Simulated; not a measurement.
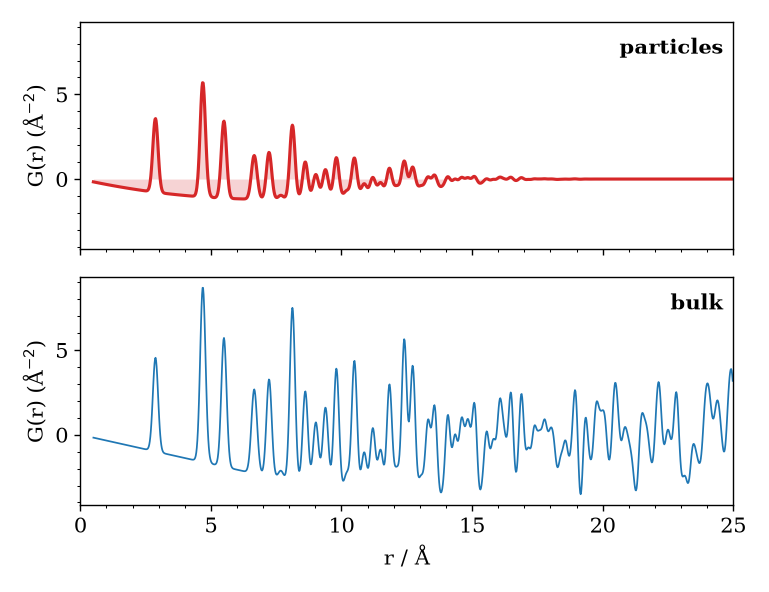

Computed X-ray G(r), with each pair weighted by the product of the atomic numbers (X-ray weights at Q = 0) and a uniform peak width σ = 0.10 Å, for spherical particles of InSb with the bulk structure: the bulk G(r) is multiplied by the envelope of a sphere of diameter D, 1 − 3r/2D + r³/2D³, with no surface relaxation. The number density is 0.0274 atoms per Å³. It is based on coordinates from a relaxation with DFT PBE, scalar-relativistic, plane waves, PAW; the starting structure was generated, so it need not be a known form of this composition.

### Estimate the particle diameter.

About 20 Å (2.0 nm): the signal is half of the bulk amplitude at r ≈ 6.9 Å and vanishes at r = D, fading from view somewhat earlier.

### Roughly how many atoms does one particle hold?

About 110 (number density 0.0274 Å⁻³ times πD³/6).

Timing: the PBE cell relaxation behind this (8 atoms in its input) needed 5.8 min of wall time on one thread of Arm Neoverse V1, with a peak memory of 0.82 GiB. The host was shared with other jobs. The program was a development build.
